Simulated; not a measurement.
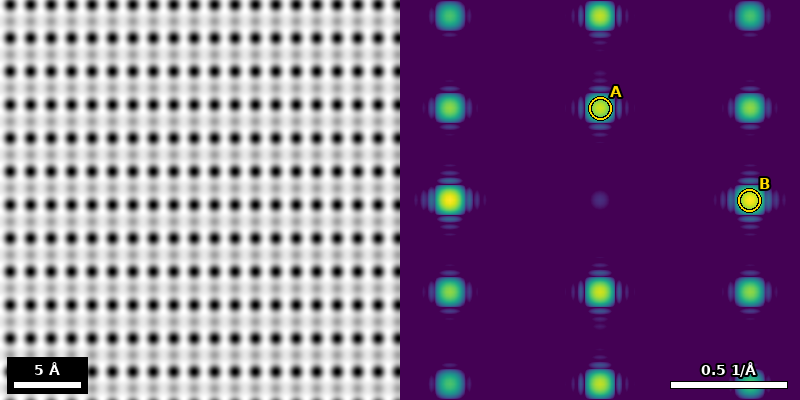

Phase-contrast TEM-like image of MoN (Fm-3m, No. 225) along [211]. Simulated in the weak-phase-object approximation with neutral-atom potentials: 200 kV, Cs = 10 µm, defocus −60 Å (negative is underfocus), defocus spread 15 Å, aperture 1.35 1/Å. Structure: coordinates from a relaxation with DFT, PAW plane waves, pbe; the starting structure was generated, so it need not be a known form of this composition.

The right panel is the modulus of the image's Fourier transform on a logarithmic scale.

a = 4.335 Å, b = 4.335 Å, c = 4.335 Å, α = 90.00°, β = 90.00°, γ = 90.00°

**Index the marked spots and give their plane spacings (the zone axis points at the viewer; indices equivalent by symmetry, or all signs reversed, are as good).**

A: (1 -1 -1), d = 2.50 Å; B: (0 -2 2), d = 1.53 Å. A and B enclose 90°, and every spot obeys the zone law hu + kv + lw = 0 for [211].

The run behind this (8 atoms in its input) took 30 s of wall time on 2 threads of Intel Xeon 6975P-C (Granite Rapids). The host was shared with other jobs. The program was a development build.
